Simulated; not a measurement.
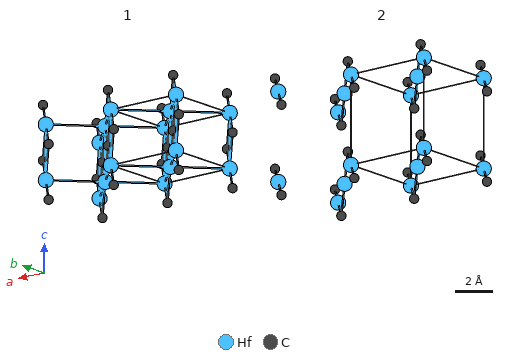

Two geometries of solid HfC (a generated structure, set up in Cmme) (coarse preliminary run), drawn at one scale. One is the start of a relaxation, the other its converged end. Style: ball-and-stick. Shown: the cell of the calculation, repeated 2 × 1 × 1 with one cell outlined, from a free direction.

These are results of an electronic-structure code, DFT PBE, scalar-relativistic, plane waves, PAW, not measurements. (plane-wave cutoff 420 eV; k-point mesh 4 × 4 × 4; occupations gaussian; smearing width 0.1 eV; no spin polarisation; cell and atoms relaxed; force threshold 0.04 eV/Å; at most 70 steps)

**Which geometry has the lower energy?**

Structure 1 is the relaxed one. The largest moves relative to the cell, 0.79 Å, are those of C atoms. Hf stays in place. Cell: a = b 5.152 → 4.566 Å (−11.4 %), c 5.152 → 3.175 Å (−38.4 %), γ 90.0° → 88.8°. Volume −51.6 %. Near-neighbour distances that change, for instance: C–Hf 4.272 → 2.252 Å, Hf–Hf 5.152 → 3.175 Å, Hf–Hf 3.643 → 3.194 Å, Hf–Hf 3.643 → 3.263 Å. New near contacts form: C–Hf (4.27 → 2.25 Å). Bond angles that change, for instance: Hf–C–Hf 109.5° → 90.3°. The space group (tolerance 0.01 Å) goes from Cmme (No. 67) to Pmmm (No. 47). After 13 accepted moves (15 points after the start) the energy has fallen by 2093 meV per atom. The largest force component goes from 1.8 to 0.0011 eV/Å. The pressure goes from −11.76 to −0.01 GPa. The SCF was repeated twice at an unchanged geometry on a basis and grid sized afresh for the cell, which shifted the energy by 2.1 meV per atom at most.

Timing: the PBE cell relaxation behind this (4 atoms in its input) needed 90 s (wall time) on one thread of Arm Neoverse V2, with a peak memory of 0.41 GiB. Launch command: `dft run input.yaml --threads 1 --pin off --max-ram 2048MiB --backend cpu --events-out ev --progress --plain --runs-dir out`. The host was shared with other jobs. The program was a development build.
